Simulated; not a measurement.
**TiO: geometry relaxation (part 3 of 3)**

Continued. System: TiO (4 atoms in the cell). Method: DFT, PBE, plane waves, PAW, spin-polarised; cutoff 420 eV, 9×9×6 k-mesh, Fermi–Dirac smearing of 0.0859 eV, collinear spins. The structure is a generated one, with these elements put on the sites of a known structure type; it need not be a known phase.

Geometry of the input (Å; fractional positions):
```
2.3032  2.3032  0.0000
-2.3032  2.3032  0.0000
0.0000  0.0000  4.6063
Ti 0.0000  0.0000  0.0000
Ti 0.5000  0.5000  0.5000
O  0.0000  0.0000  0.5000
O  0.5000  0.5000  0.0000
```

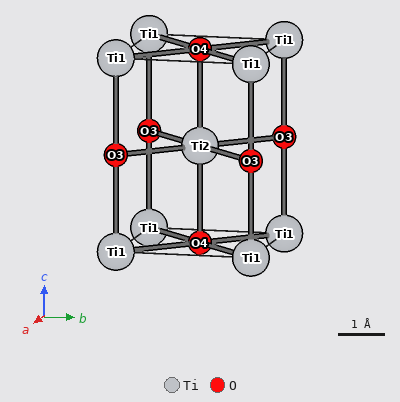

*The geometry at step 5 of the log (ball-and-stick view of the cell of the calculation, seen slightly off an axis; atoms are numbered from 1 in the order of the input).*

Output, continued
```
  k-point 0 ↑: bands = ["-40.5967", "-40.4775", "-17.1606", "-16.8397", "-16.8397", "-16.6545", "-16.6456", "-16.6456", "-4.8704", "-4.1857", "9.3266", "11.0564", "11.0564", "11.7921", "11.7961", "11.7961", "13.9723", "16.4362", "16.4362", "16.4371", "17.7349", "17.7459", "18.1909", "18.7951", "19.2369", "19.4004", "19.4004"]
  k-point 1 ↑: bands = ["-40.5887", "-40.4854", "-17.1376", "-16.8267", "-16.8267", "-16.7005", "-16.6586", "-16.6586", "-4.7548", "-4.1560", "9.1570", "11.0561", "11.0561", "11.0900", "11.6663", "11.6663", "14.1047", "16.2254", "16.7585", "16.7585", "17.8109", "18.0510", "18.7187", "18.9343", "19.2830", "19.3182", "19.3182"]
  k-point 2 ↑: bands = ["-40.5668", "-40.5072", "-17.0673", "-16.8164", "-16.7912", "-16.7912", "-16.6941", "-16.6941", "-4.4833", "-4.1301", "8.9186", "9.8914", "11.0815", "11.0815", "11.4039", "11.4039", "14.4842", "15.6933", "17.5276", "17.5276", "17.9917", "18.4088", "18.5151", "19.0037", "19.0037", "19.1994", "20.7655"]
  k-point 59 ↓: bands = ["-40.4786", "-40.4786", "-17.0300", "-17.0300", "-16.9896", "-16.9896", "-16.8534", "-16.8534", "-3.8690", "-3.8690", "9.3844", "9.3844", "9.7632", "9.7632", "9.9214", "9.9214", "17.1973", "17.1973", "17.2412", "17.2412", "19.2551", "19.2551", "19.3418", "19.3418", "20.4221", "20.4221", "26.9184"]
--- Relaxed structure (6 steps of the walk, 6 accepted, 2 SCFs on fresh bases) ---
  F+E_penalty+E_count = -6138.39243286 eV   max|allowed force component| = 4.175e-30 eV/Å   (the final SCF, on the basis selected at the relaxed cell)
  cell:  # Å, volume = 39.2671 Å³
    - [2.140854383967063, 2.1408543839670626, 0.0]
    - [-2.140854383967063, 2.1408543839670626, 0.0]
    - [0.0, 0.0, 4.2837536179003335]
  atoms:
    - { symbol: Ti, position: [1.0481989975132975e-35, -2.5512768052682146e-35, 0.0] }
    - { symbol: Ti, position: [0.5, 0.5, 0.49999999999999994] }
    - { symbol: O, position: [-3.938880469048751e-36, 3.073908953024084e-35, 0.49999999999999994] }
    - { symbol: O, position: [0.5, 0.5, 0.0] }
```

File rho_z.tsv
```
# z_ang	rho[e/angstrom^3]	rho_spin[e/angstrom^3]
# format = dft-planar-average/11
# lattice	2.140854384	2.140854384	0.000000000
# lattice	-2.140854384	2.140854384	0.000000000
# lattice	0.000000000	0.000000000	4.283753618
# sites	4
# site	22	0.000000000	-0.000000000	0.000000000
# site	22	-0.000000000	2.140854384	2.141876809
# site	8	-0.000000000	0.000000000	2.141876809
# site	8	-0.000000000	2.140854384	0.000000000
0.000000	1.932012e0	1.323478e-8
0.142792	1.819489e0	1.375309e-8
0.285584	1.501215e0	1.402046e-8
0.428375	1.065055e0	1.214738e-8
0.571167	6.606910e-1	8.614271e-9
0.713959	3.930258e-1	5.667348e-9
0.856751	2.603286e-1	4.224601e-9
0.999543	2.101771e-1	3.633613e-9
1.142334	2.101771e-1	3.633613e-9
1.285126	2.603286e-1	4.224601e-9
1.427918	3.930258e-1	5.667348e-9
1.570710	6.606910e-1	8.614271e-9
1.713501	1.065055e0	1.214738e-8
1.856293	1.501215e0	1.402046e-8
1.999085	1.819489e0	1.375309e-8
2.141877	1.932012e0	1.323478e-8
2.284669	1.819489e0	1.375309e-8
2.427460	1.501215e0	1.402046e-8
2.570252	1.065055e0	1.214738e-8
2.713044	6.606910e-1	8.614271e-9
2.855836	3.930258e-1	5.667348e-9
2.998628	2.603286e-1	4.224601e-9
3.141419	2.101771e-1	3.633613e-9
3.284211	2.101771e-1	3.633613e-9
3.427003	2.603286e-1	4.224601e-9
3.569795	3.930258e-1	5.667348e-9
3.712586	6.606910e-1	8.614271e-9
3.855378	1.065055e0	1.214738e-8
3.998170	1.501215e0	1.402046e-8
4.140962	1.819489e0	1.375309e-8
```

File v_z.tsv
```
# z_ang	v_es[eV]	v_tot_up[eV]	v_tot_dn[eV]
# format = dft-planar-average/11
# xc	pbe
# density_cutoff_ev	1680
# datasets	Ti=:simpson_from_first_knot:soft	O=:simpson_from_first_knot:soft
# lattice	2.140854384	2.140854384	0.000000000
# lattice	-2.140854384	2.140854384	0.000000000
# lattice	0.000000000	0.000000000	4.283753618
# sites	4
# site	22	0.000000000	-0.000000000	0.000000000
# site	22	-0.000000000	2.140854384	2.141876809
# site	8	-0.000000000	0.000000000	2.141876809
# site	8	-0.000000000	2.140854384	0.000000000
0.000000	-1.105307e0	-1.629344e1	-1.629344e1
0.142792	-3.852395e-1	-1.541836e1	-1.541836e1
0.285584	1.651057e0	-1.278888e1	-1.278888e1
0.428375	4.562636e0	-8.949779e0	-8.949779e0
0.571167	8.041040e0	-4.140404e0	-4.140403e0
0.713959	1.114777e1	3.261268e-1	3.261269e-1
0.856751	1.306980e1	3.444570e0	3.444571e0
0.999543	1.404455e1	4.673963e0	4.673963e0
1.142334	1.404455e1	4.673963e0	4.673963e0
1.285126	1.306980e1	3.444570e0	3.444571e0
1.427918	1.114777e1	3.261268e-1	3.261269e-1
1.570710	8.041040e0	-4.140404e0	-4.140403e0
1.713501	4.562636e0	-8.949779e0	-8.949779e0
1.856293	1.651057e0	-1.278888e1	-1.278888e1
1.999085	-3.852395e-1	-1.541836e1	-1.541836e1
2.141877	-1.105307e0	-1.629344e1	-1.629344e1
2.284669	-3.852395e-1	-1.541836e1	-1.541836e1
2.427460	1.651057e0	-1.278888e1	-1.278888e1
2.570252	4.562636e0	-8.949779e0	-8.949779e0
2.713044	8.041040e0	-4.140404e0	-4.140403e0
2.855836	1.114777e1	3.261268e-1	3.261269e-1
2.998628	1.306980e1	3.444570e0	3.444571e0
3.141419	1.404455e1	4.673963e0	4.673963e0
3.284211	1.404455e1	4.673963e0	4.673963e0
3.427003	1.306980e1	3.444570e0	3.444571e0
3.569795	1.114777e1	3.261268e-1	3.261269e-1
3.712586	8.041040e0	-4.140404e0	-4.140403e0
3.855378	4.562636e0	-8.949779e0	-8.949779e0
3.998170	1.651057e0	-1.278888e1	-1.278888e1
4.140962	-3.852395e-1	-1.541836e1	-1.541836e1
```

Trajectory as extended XYZ (Å, eV, eV/Å), 8 frames, from step=1 to step=8
```
4
Lattice="2.3032 2.3032 0.0000 -2.3032 2.3032 0.0000 0.0000 0.0000 4.6063" Properties=species:S:1:pos:R:3:forces:R:3 step=1 energy=-6137.31590 pressure_GPa=-29.18
Ti    0.0000    0.0000    0.0000    0.0000   0.0000   0.0000
Ti    0.0000    2.3032    2.3032    0.0000   0.0000   0.0000
O     0.0000    0.0000    2.3032    0.0000   0.0000   0.0000
O     0.0000    2.3032    0.0000    0.0000   0.0000   0.0000
4
Lattice="2.1909 2.1909 0.0000 -2.1909 2.1909 0.0000 0.0000 0.0000 4.3834" Properties=species:S:1:pos:R:3:forces:R:3 step=2 energy=-6138.28211 pressure_GPa=-12.59
Ti    0.0000    0.0000    0.0000    0.0000   0.0000   0.0000
Ti    0.0000    2.1909    2.1917    0.0000   0.0000   0.0000
O     0.0000    0.0000    2.1917    0.0000   0.0000   0.0000
O     0.0000    2.1909    0.0000    0.0000   0.0000   0.0000
4
Lattice="2.1191 2.1191 0.0000 -2.1191 2.1191 0.0000 0.0000 0.0000 4.2399" Properties=species:S:1:pos:R:3:forces:R:3 step=3 energy=-6138.37997 pressure_GPa=7.91
Ti    0.0000    0.0000    0.0000    0.0000   0.0000   0.0000
Ti    0.0000    2.1191    2.1199    0.0000   0.0000   0.0000
O     0.0000    0.0000    2.1199    0.0000   0.0000   0.0000
O     0.0000    2.1191    0.0000    0.0000   0.0000   0.0000
4
Lattice="2.1439 2.1439 0.0000 -2.1439 2.1439 0.0000 0.0000 0.0000 4.2897" Properties=species:S:1:pos:R:3:forces:R:3 step=4 energy=-6138.40537 pressure_GPa=-0.33
Ti    0.0000    0.0000    0.0000    0.0000   0.0000   0.0000
Ti    0.0000    2.1439    2.1449    0.0000   0.0000   0.0000
O     0.0000    0.0000    2.1449    0.0000   0.0000   0.0000
O     0.0000    2.1439    0.0000    0.0000   0.0000   0.0000
4
Lattice="2.1428 2.1428 0.0000 -2.1428 2.1428 0.0000 0.0000 0.0000 4.2876" Properties=species:S:1:pos:R:3:forces:R:3 step=5 energy=-6138.40567 pressure_GPa=-0.00
Ti    0.0000    0.0000    0.0000    0.0000   0.0000   0.0000
Ti    0.0000    2.1428    2.1438    0.0000   0.0000   0.0000
O     0.0000    0.0000    2.1438    0.0000   0.0000   0.0000
O     0.0000    2.1428    0.0000    0.0000   0.0000   0.0000
4
Lattice="2.1428 2.1428 0.0000 -2.1428 2.1428 0.0000 0.0000 0.0000 4.2876" Properties=species:S:1:pos:R:3:forces:R:3 step=6 energy=-6138.39225 pressure_GPa=-0.60
Ti    0.0000    0.0000    0.0000    0.0000   0.0000   0.0000
Ti    0.0000    2.1428    2.1438    0.0000   0.0000   0.0000
O     0.0000    0.0000    2.1438    0.0000   0.0000   0.0000
O     0.0000    2.1428    0.0000    0.0000   0.0000   0.0000
4
Lattice="2.1409 2.1409 0.0000 -2.1409 2.1409 0.0000 0.0000 0.0000 4.2838" Properties=species:S:1:pos:R:3:forces:R:3 step=7 energy=-6138.39288 pressure_GPa=0.02
Ti    0.0000    0.0000    0.0000    0.0000   0.0000   0.0000
Ti    0.0000    2.1409    2.1419    0.0000   0.0000   0.0000
O     0.0000    0.0000    2.1419    0.0000   0.0000   0.0000
O     0.0000    2.1409    0.0000    0.0000   0.0000   0.0000
4
Lattice="2.1409 2.1409 0.0000 -2.1409 2.1409 0.0000 0.0000 0.0000 4.2838" Properties=species:S:1:pos:R:3:forces:R:3 step=8 energy=-6138.39243 pressure_GPa=0.00
Ti    0.0000    0.0000    0.0000    0.0000   0.0000   0.0000
Ti    0.0000    2.1409    2.1419    0.0000   0.0000   0.0000
O     0.0000    0.0000    2.1419    0.0000   0.0000   0.0000
O     0.0000    2.1409    0.0000    0.0000   0.0000   0.0000
```

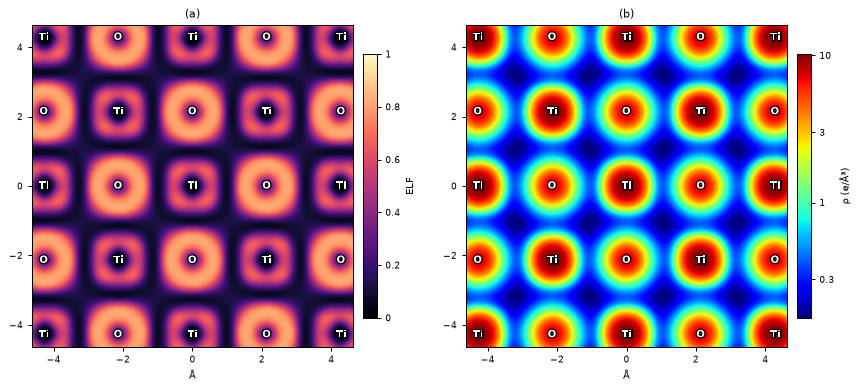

*(a) electron localisation function; (b) valence pseudo-density on the (100) plane of the conventional cell.*

The section cuts through Ti and O sites. Ti–O (2.14 Å): ρ is about 0.4 e/Å³ halfway; the ELF is about 0.10 at the midpoint; a polar contact without a shared pair, in a metal. Away from the nuclei the density in this plane falls to 0.16 e/Å³ at its lowest. The strong features right at Ti lie inside the PAW spheres (semicore, d or f shells) and say nothing about bonding. The fields are those of the smooth PAW valence density.

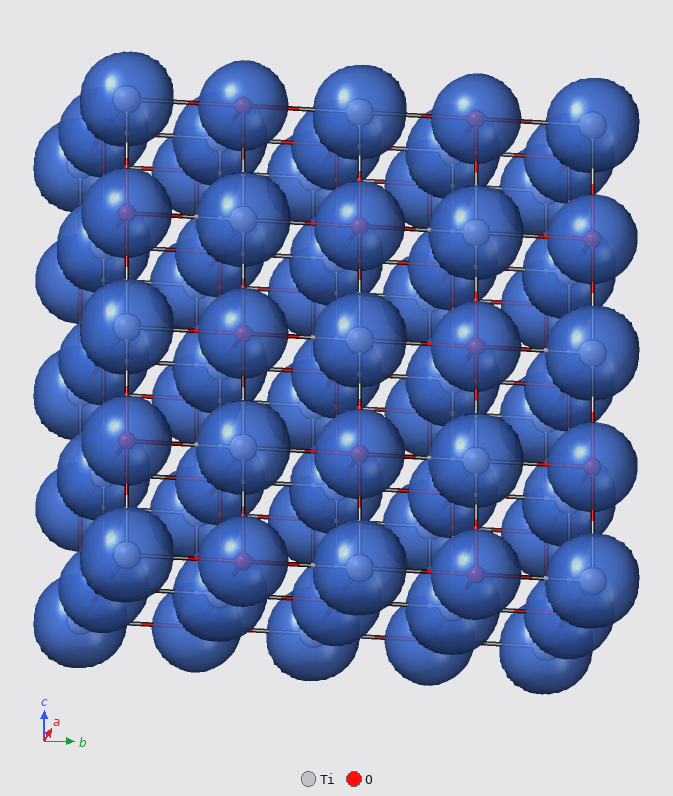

*Isosurface of the valence electron density at 0.8 e/Å³ (blue), seen at an oblique angle. Sticks mark near contacts. The outline is the cell set on symmetry axes.*

At this value the density breaks into separate islands; it holds about 75 % of the electrons treated as valence (semicore included). It is pinched off along the Ti–O (2.14 Å) contacts. On the grid the lowest density along these lines, outside the cores, is 0.4 e/Å³ (Ti–O, 2.14 Å).

The run behind this (4 atoms in its input) took 88 s on one thread of Arm Neoverse V1, with a peak memory of 0.42 GiB. The command was `dft run input.yaml --threads 1 --pin off --max-ram 2560MiB --backend cpu --events-out ev --progress --plain --runs-dir out`. The host was shared, so the time is rough. The program was a development build.
